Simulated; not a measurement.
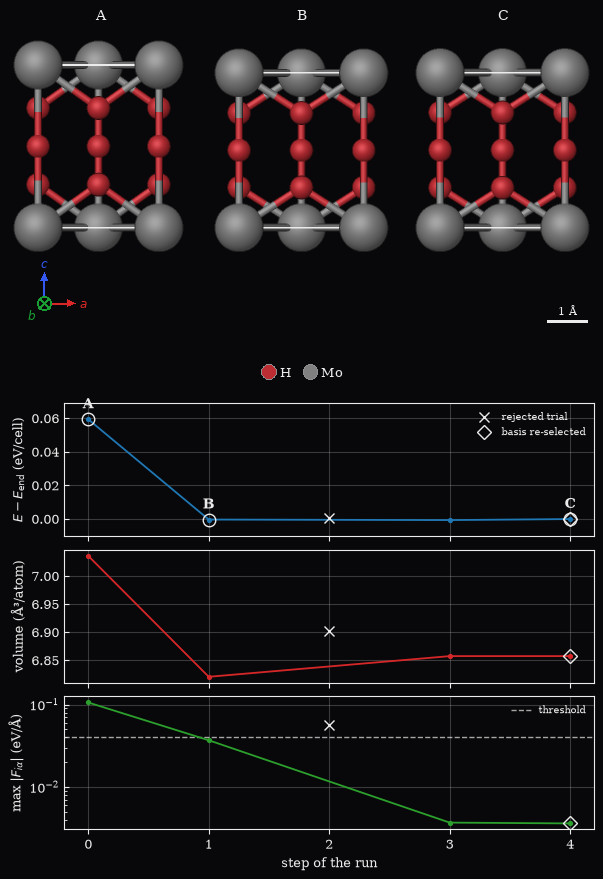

Frames of a relaxation of crystalline MoH3 (a generated structure, set up in Cmmm) (coarse preliminary run), marked on the history of the run. Style: ball-and-stick. Shown: the conventional cell (2 times the calculation's cell), along the b axis. Lengths and directions refer to the drawn axes.

All numbers below come from an electronic-structure code, DFT PBE, scalar-relativistic, plane waves, PAW.

The input:
```yaml
crystal:
  lattice:
    - [1.5222686716, -2.2558002326, 0.0]
    - [1.5222686716, 2.2558002326, 0.0]
    - [0.0, 0.0, 4.0980253807]
  atoms:
    - { symbol: H, position: [0.5, 0.5, 0.7356303675] }
    - { symbol: H, position: [0.0, 0.0, 0.5] }
    - { symbol: H, position: [0.5, 0.5, 0.2643696325] }
    - { symbol: Mo, position: [0.0, 0.0, 0.0] }
basis:
  ecutwfc: 420
kpoints:
  mp_grid: { grid: [6, 6, 4] }
hamiltonian:
  xc: pbe
scf:
  occupations: { method: gaussian, width: 0.1 }
  lower_state_search: "off"
output:
  forces: true
  stress: true
  eigenvalues: true
relax:
  adjacent_minimum: "off"
  f_tol: 0.04
  max_steps: 70
  cell: { stress_tol: 0.4 }
```

Command:
```bash
dft run input.yaml --threads 1 --pin off --max-ram 2560MiB --backend cpu --events-out ev --progress --plain --runs-dir out
```

Question: Describe the path.

Answer: The largest moves relative to the cell, 0.028 Å, are those of H1 and H3. H3 goes along −c. Mo stays in place. The volume changes by −2.5 %, with a 3.045 → 3.145 Å (+3.3 %), b 4.512 → 4.467 Å (−1.0 %), c 4.098 → 3.905 Å (−4.7 %). Near-neighbour distances that change, for instance: Mo4–Mo4 3.045 → 3.145 Å, H2–Mo4 2.049 → 1.952 Å, Mo4–Mo4 (another image) 2.721 → 2.732 Å. Among the angles between lasting bonds that change: Mo4–H3–Mo4 109.1° → 114.9°. The space group stays Cmmm (No. 65). Over 2 accepted moves (4 points after the start) the energy falls by 59.4 meV per cell of the calculation. Largest force component: 0.11 eV/Å at the start, 0.0036 eV/Å at the end. The pressure goes from −2.24 to −0.08 GPa. The line search rejected the trial step at point 2 of the run, counted from 0. The SCF was repeated once at an unchanged geometry on a basis and grid sized afresh for the cell, which shifted the energy by 0.6 meV per cell of the calculation at most. The run took 8.2 s on 1 thread of Intel(R) Xeon(R) Processor @ 2.70GHz, with other jobs on the host, peak memory 0.32 GiB. Energy changes below include the shifts from bases selected anew. From step 0 to 1: H atoms move most (0.02 Å), volume −3.1 %, energy −59.7 meV per cell of the calculation. From step 1 to 4: volume +0.5 %, energy +0.3 meV per cell of the calculation.

```
step  E − E(0), meV/atom  largest force component, eV/Å  pressure, GPa  volume, Å³/atom                      note
   0                0.00                         0.1059          -2.24            7.036                          
   1              -14.94                         0.0369           0.46            6.821                          
   2              -14.64                         0.0570          -0.68            6.903                  rejected
   3              -15.02                         0.0037          -0.07            6.858                          
   4              -14.86                         0.0036          -0.08            6.858  same geometry, new basis
```

Limits of the set-up: the k-point mesh may be coarse for a cell with partly filled bands.
